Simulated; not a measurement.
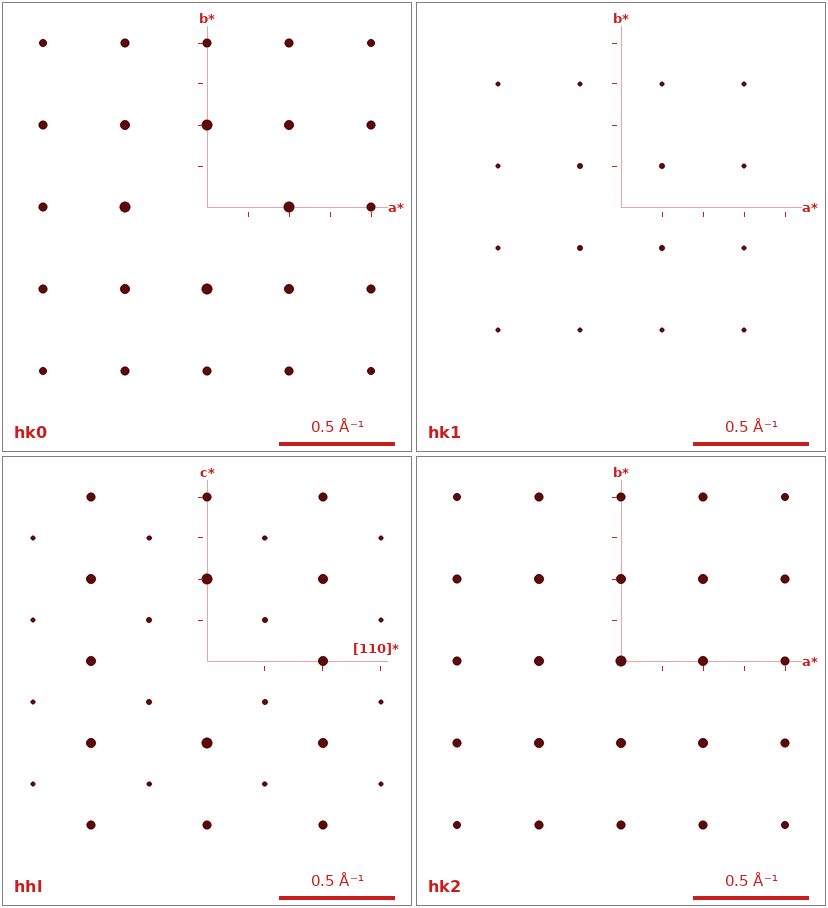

Four undistorted layers of reciprocal space, calculated for a single crystal (X-rays, kinematic |F|², B = 0.5 Å²). Tick marks count the reciprocal lattice steps of the conventional cell along each axis.

Q: What cell do the layers give?

A: a* = 0.179, b* = 0.179, c* = 0.179 Å⁻¹; the cell is cubic with a = 5.59 Å.

Q: Which reflection conditions do the layers show?

A: Reflections are present only under these conditions. hkl: h + k = 2n, h + l = 2n; hk0: h = 2n, k = 2n; hhl: h + l = 2n; h00: h = 2n. The lattice is face-centred (F).

Q: Which space groups fit?

A: The intensities have Laue symmetry m-3m (the hk0 layer shows 4mm, hk1 shows 4mm). With these conditions the candidates are F432 (No. 209), F-43m (No. 216), Fm-3m (No. 225). Diffraction geometry alone does not choose among them; the structure has Fm-3m. The compound is TePt. Structure: coordinates from a relaxation with DFT PBE, scalar-relativistic, plane waves, PAW; the starting structure was generated, so it need not be a known form of this composition.

The PBE cell relaxation behind this (6 atoms in its input) took 3.3 min on one thread of Intel Xeon Platinum 8488C (Sapphire Rapids), with a peak memory of 0.73 GiB. The host was shared, so the time is rough. The program was a development build.
